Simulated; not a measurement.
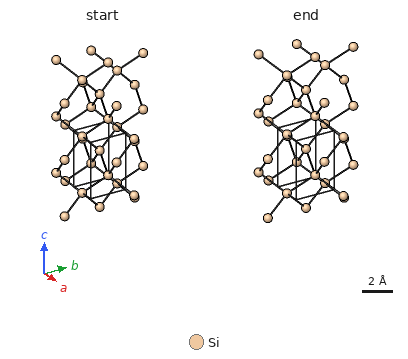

The structure of crystalline Si (a generated structure, set up in P6_422) (coarse preliminary run) before (left) and after (right) a relaxation, at one scale.

The picture is a ball-and-stick view of the cell of the calculation, repeated 1 × 1 × 2 with one cell outlined, seen slightly off an axis.

All numbers below come from DFT PBE, scalar-relativistic, plane waves, PAW. (plane-wave cutoff 420 eV; k-point mesh 6 × 6 × 4; occupations gaussian; smearing width 0.1 eV; no spin polarisation; cell and atoms relaxed; force threshold 0.04 eV/Å; at most 70 steps)

Q: Summarise the run.

A: The energy falls by 307 meV per atom in 4 accepted moves (5 points after the start). All forces vanish by symmetry, so only the cell relaxes. The pressure goes from 33.04 to 0.17 GPa. The SCF was repeated once at an unchanged geometry on a basis and grid sized afresh for the cell, which shifted the energy by 2.4 meV per atom at most. The atoms keep their places relative to the cell (all moves are under 0.005 Å). The drawn cell changes as follows: a = b 3.586 → 3.903 Å (+8.8 %), c 3.927 → 4.107 Å (+4.6 %); the volume changes by +23.9 %. Among the contacts that change: Si–Si 2.220 → 2.384 Å. Among the angles between lasting bonds that change: Si–Si–Si 107.7° → 109.9°. The space group stays P6_422 (No. 181).

Limits of the set-up: the k-point mesh may be coarse for a cell with partly filled bands.

Time and hardware: the PBE cell relaxation behind this (3 atoms in its input) took 7.3 s of wall time on one thread of Arm Neoverse V1, with a peak memory of 0.29 GiB. Launch command: `dft run input.yaml --threads 1 --pin off --max-ram 2048MiB --backend cpu --events-out ev --progress --plain --runs-dir out`. The host was shared, and the program was a development build.
